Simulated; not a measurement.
## Run report: B$_{48}$N$_{47}$ (charge −1), single-point calculation (part 2 of 2)

The same run, continued: B$_{48}$N$_{47}$ (defect cell, 95 atoms in the cell, total charge −1); DFT, HSE06, PAW, plane waves; cutoff 420 eV, 1×1×1 k-mesh, Fermi–Dirac smearing of 0.01 eV.

## Output, continued
```
--- Forces (eV/Å), atoms counted from 1 ---
  atom   1  B     -0.00327751     0.00401320    -0.01898197
  atom   2  B     -0.00176839    -0.01220861    -0.03543478
  atom   3  B     -0.00043149     0.00720209    -0.01586398
  atom   4  B     -0.01521906     0.02308583    -0.04762017
  atom   5  B      0.00825575     0.00035825    -0.01809521
  atom   6  B     -0.00621437    -0.01582951    -0.05431096
  atom   7  B      0.00193322     0.00498358    -0.02034119
  atom   8  B     -0.01084210     0.01240044    -0.00877669
  atom   9  B     -0.00429882     0.00876367    -0.01878772
  atom  10  B     -0.01943959    -0.01866375    -0.02778508
  atom  11  B      0.00310343     0.01026774    -0.02664656
  atom  12  B     -0.17666758    -0.05571060     0.09242970
  atom  13  B      0.00522064     0.00512479    -0.01762026
  atom  14  B     -0.01295865    -0.24934597     0.08473856
  atom  15  B     -0.00517264     0.00793773    -0.01207568
  atom  16  B      0.05825400     0.02254792    -0.06843748
  atom  17  B     -0.00538163    -0.00243705    -0.02142948
  atom  18  B     -0.01814902    -0.00577966    -0.02175640
  atom  19  B     -0.00532518     0.00238267    -0.01644991
  atom  20  B      0.06791943     0.11046430    -0.07978815
  atom  21  B     -0.00235731     0.00805280    -0.01258167
  atom  22  B     -0.07059383     0.00226201    -0.07104185
  atom  23  B     -0.00323984     0.00799228    -0.01995719
  atom  24  B     -0.01889894    -0.00397896    -0.02901198
  atom  25  B      0.00074845    -0.00823497    -0.01010025
  atom  26  B      0.01297746     0.00365990    -0.02445928
  atom  27  B     -0.00434647    -0.00645965    -0.02001042
  atom  28  B      0.00606541     0.00277012    -0.02722233
  atom  29  B      0.00323955     0.00346156    -0.01313340
  atom  30  B     -0.00070907    -0.00058967    -0.02642643
  atom  31  B     -0.01607499    -0.01571945    -0.01494686
  atom  32  B      0.01346521     0.00460695    -0.01916189
  atom  33  B      0.00839611    -0.01583391    -0.00847859
  atom  34  B      0.00033337    -0.01129485    -0.02570805
  atom  35  B      0.01540723     0.00373746    -0.01393546
  atom  36  B      0.01136084     0.00049803    -0.02519607
  atom  37  B      0.00393600     0.00418436    -0.01477445
  atom  38  B      0.00386636     0.00409835    -0.02635204
  atom  39  B     -0.01523230     0.01306193    -0.01482827
  atom  40  B     -0.01503109     0.00829667    -0.02869874
  atom  41  B      0.02902453     0.08839685    -0.09372074
  atom  42  B     -0.03120047     0.00048613    -0.04011220
  atom  43  B      0.01630375     0.01506706     0.04456552
  atom  44  B      0.01171601     0.02571668    -0.02871536
  atom  45  B     -0.00590681    -0.01122532    -0.00482560
  atom  46  B     -0.00261877    -0.00860647    -0.02758470
  atom  47  B     -0.01042547     0.00322020    -0.00531247
  atom  48  B     -0.00352382     0.00653888    -0.02698888
  atom  49  N     -0.00735739     0.00148793     0.01778404
  atom  50  N     -0.00876879     0.00594941     0.02572380
  atom  51  N      0.00351601     0.00063212     0.01452612
  atom  52  N     -0.00338466    -0.00536392     0.03624893
  atom  53  N      0.00419104     0.00434832     0.01976421
  atom  54  N      0.00116576     0.00651845     0.02917996
  atom  55  N     -0.01234017     0.00517504     0.02333992
  atom  56  N      0.00188125     0.00105563     0.01840512
  atom  57  N     -0.00329309    -0.01211876     0.01340549
  atom  58  N     -0.00034252     0.01062000     0.02996519
  atom  59  N      0.00847854    -0.02571933     0.01505100
  atom  60  N      0.00520529     0.00588886     0.03260285
  atom  61  N     -0.01493853     0.00212189    -0.00188462
  atom  62  N      0.05094582    -0.02127617     0.04553685
  atom  63  N     -0.01239034     0.00408312     0.01100230
  atom  64  N     -0.00546718    -0.00574995     0.03133118
  atom  65  N      0.00411433     0.00474729     0.02009230
  atom  66  N      0.00096873     0.00875894     0.02307815
  atom  67  N     -0.00090083     0.00028369     0.01451192
  atom  68  N     -0.00794456    -0.00964593     0.05239355
  atom  69  N      0.00162865     0.00561685     0.01417156
  atom  70  N      0.00219610    -0.00305993     0.03560585
  atom  71  N     -0.01135984    -0.00428863     0.02022306
  atom  72  N     -0.00136201     0.00494677     0.02399911
  atom  73  N      0.00549433     0.02033728     0.02177271
  atom  74  N      0.00220544    -0.00626170     0.02253084
  atom  75  N      0.03547552     0.00819493     0.02015425
  atom  76  N      0.00170836    -0.00295615     0.02016027
  atom  77  N      0.00510627     0.01020005     0.02274889
  atom  78  N      0.00264145    -0.00681736     0.02183953
  atom  79  N     -0.00728890     0.00021340     0.04163697
  atom  80  N     -0.00865990    -0.00884109     0.01146445
  atom  81  N      0.00357021    -0.06785162    -0.00104094
  atom  82  N     -0.00296514    -0.00325037     0.01716099
  atom  83  N      0.01160593    -0.00502034     0.01599649
  atom  84  N      0.00261300    -0.00588057     0.02342652
  atom  85  N      0.02402434    -0.00176603     0.01759018
  atom  86  N      0.00513651    -0.00743548     0.02329369
  atom  87  N      0.07150407    -0.03047441     0.00296653
  atom  88  N      0.00320884    -0.00712501     0.01705556
  atom  89  N     -0.00197460    -0.00977916     0.01214727
  atom  90  N     -0.01141181     0.16376450    -0.02705894
  atom  91  N      0.00110196    -0.01447017     0.02967604
  atom  92  N      0.01594959    -0.00253008     0.01146331
  atom  93  N      0.00026155    -0.00026790     0.03129920
  atom  94  N      0.04648586     0.01839518     0.02712705
  atom  95  N      0.00360146    -0.00915118     0.03261324
  max |Σ_I F_I| component: 3.29e-4 eV/Å
--- Charged-cell corrections in eV (Makov–Payne, q = -1.000 e, ε = 7.000) ---
  F (periodic)     = -25629.391363  (uncorrected; the corrections below are reported, never added to it)
  E_corr1          = +0.351259  (monopole, q²α_M/2εL)
  F Makov-Payne    = -25629.040104  (F + E_corr1; no measured alignment; for a localised charge, not one spread in a band: unchecked)
--- Band table (eV) ---
  k-point 0: bands = ["-11.6349", "-10.9377", "-10.8012", "-10.6593", "-10.1268", "-9.9734", "-9.8506", "-9.5475", "-9.3436", "-9.1796", ... 75 levels left out ..., "2.5415", "2.5752", "2.6610", "2.7299", "2.8535", "2.8896", "2.9599", "3.0091", "3.1370", "3.1899", "3.4042", "3.4531", "3.6700", "3.8099", "3.9373", "3.9757", "4.1752", "4.2222", "4.2538", "4.3168", "4.4089", "4.4933", "4.5535", "4.6005", "4.6490", "4.6731", "4.7303", "4.7643", "4.8551",
      "4.9539", "4.9741", "5.0163", "5.1034", "5.1586", "5.2099", "5.2356", "5.2889", "5.4023", "5.4390", "5.4801", "5.6000", "5.7111", "5.7995", "5.8341", "5.8820", "5.9312", "5.9633", "5.9783", "6.0168", "6.0347", "6.0443", "6.1215", "6.1631", "6.2190", "6.2512", "6.2648", "6.3595", "6.4459", "6.4800", "6.5456", "6.6337", "6.7273", "6.8242", "6.8719", "6.9472", "6.9819", "7.0523", "7.0583", "7.0924",
      "7.0992", "7.1387", "7.1804", "7.2196", "7.2431", "7.2823", "7.3166", "7.3518", "7.4012", "7.4245", "7.4720", "7.5233", "7.5493", "7.6001", "7.6656", "7.7389", "7.7619", "7.9163", "8.0099", "8.0506", "8.1860", "8.2502", "8.2844", "8.4113", "8.5252", "8.6640", "8.7112", "8.8503", "9.0007", "9.0540", "9.1519", "9.3466", "9.5308", "9.8026", "10.3016", "12.9957", "16.0615", "17.1898", "17.8781", "18.0850",
      "18.4492", "18.5387", "18.7512", "18.8842", "18.9647", "19.1642", "19.2251", "19.2928", "19.3332", "19.3909", "19.4365", "19.5164", "19.5336", "19.6278", "19.6616", "19.7106", "19.7512", "19.8518", "19.9669", "20.0268", "20.0557", "20.1076", "20.1494", "20.2458", "20.3299", "20.3948", "20.5034", "20.5699", "20.6840", "20.8402", "20.9163", "20.9570", "21.0286", "21.0924", "21.1594", "21.2095", "21.2667", "21.3817", "21.4498", "21.5379",
      "21.5906", "21.6779", "21.6945", "21.8217", "21.8735", "21.9868", "22.0644", "22.1460", "22.2963", "22.3251", "22.3948", "22.4502", "22.5023", "22.5165", "22.5523", "22.6035", "22.6185", "22.6441", "22.7275", "22.7604", "22.8267", "22.8684", "22.8765", "22.9157", "22.9507", "22.9937", "23.0350", "23.1234", "23.1467", "23.2153", "23.2574", "23.3273", "23.3560", "23.4089", "23.4577", "23.5183", "23.5770", "23.6078", "23.6655", "23.7078",
      "23.7865", "23.8471", "23.9072", "23.9232", "23.9595", "23.9860", "24.1012", "24.1210", "24.2378", "24.2987", "24.3558"]
--- Löwdin populations: 95 sites ---
  site symbol       q [e]
     0      B      2.6617
     1      B      2.6656
     2      B      2.6622
     3      B      2.6644
     4      B      2.6632
     5      B      2.6512
     6      B      2.6621
     7      B      2.6531
     8      B      2.6623
     9      B      2.6610
    10      B      2.6556
    11      B      2.8624
    12      B      2.6623
    13      B      2.8907
    14      B      2.6640
    15      B      2.6676
    16      B      2.6628
    17      B      2.6628
    18      B      2.6653
    19      B      2.7575
    20      B      2.6646
    21      B      2.6640
    22      B      2.6616
    23      B      2.6615
    24      B      2.6577
    25      B      2.6626
    26      B      2.6596
    27      B      2.6642
    28      B      2.6585
    29      B      2.6611
    30      B      2.6553
    31      B      2.6593
    32      B      2.6572
    33      B      2.6587
    34      B      2.6584
    35      B      2.6619
    36      B      2.6609
    37      B      2.6622
    38      B      2.6629
    39      B      2.6649
    40      B      2.7804
    41      B      2.6564
    42      B      2.6685
    43      B      2.6575
    44      B      2.6570
    45      B      2.6637
    46      B      2.6541
    47      B      2.6616
    48      N      5.3203
    49      N      5.3214
    50      N      5.3206
    51      N      5.3203
    52      N      5.3211
    53      N      5.3203
    54      N      5.3224
    55      N      5.3201
    56      N      5.3234
    57      N      5.3188
    58      N      5.3154
    59      N      5.3012
    60      N      5.3126
    61      N      5.3060
    62      N      5.3216
    63      N      5.3210
    64      N      5.3218
    65      N      5.3213
    66      N      5.3094
    67      N      5.3172
    68      N      5.3244
    69      N      5.3192
    70      N      5.3216
    71      N      5.3215
    72      N      5.3235
    73      N      5.3218
    74      N      5.3215
    75      N      5.3213
    76      N      5.3215
    77      N      5.3216
    78      N      5.3044
    79      N      5.3193
    80      N      5.3128
    81      N      5.3220
    82      N      5.3212
    83      N      5.3216
    84      N      5.3216
    85      N      5.3214
    86      N      5.3380
    87      N      5.3193
    88      N      5.3196
    89      N      5.4369
    90      N      5.3238
    91      N      5.3151
    92      N      5.3224
    93      N      5.3096
    94      N      5.3218
  spilling = 0.003951 (of n_electrons = 380.000000)
```

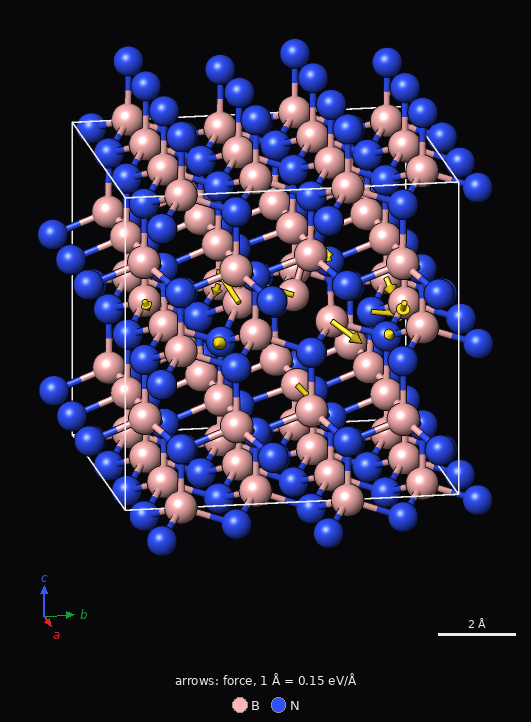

Forces on the atoms as yellow arrows (ball-and-stick view of the cell of the calculation, seen slightly off an axis; bonded neighbours outside the cell are drawn too); the smallest are left out. The largest act on B14 (0.26 eV/Å); B12 (0.21 eV/Å); N90 (0.17 eV/Å); B20 (0.15 eV/Å), among others. Atoms are counted from 1 in the order of the input and aren't labelled in the picture. 

## Summary

| quantity | value |
| --- | --- |
| outcome | converged |
| electrons treated | 380 |
| free energy | −25629.3914 eV |
| Fermi energy | 14.529 eV |
| largest force (length of the vector) | 0.264 eV/Å |
| hardware | 8 threads of Arm Neoverse-V1, 18 GiB of memory available, shared host |
| wall time | 2.9 min (CPU time 22 min) |
| peak memory | 3.3 GiB |

## Notes

The k-point mesh may be coarse for a cell of this size, so the results may not be converged.
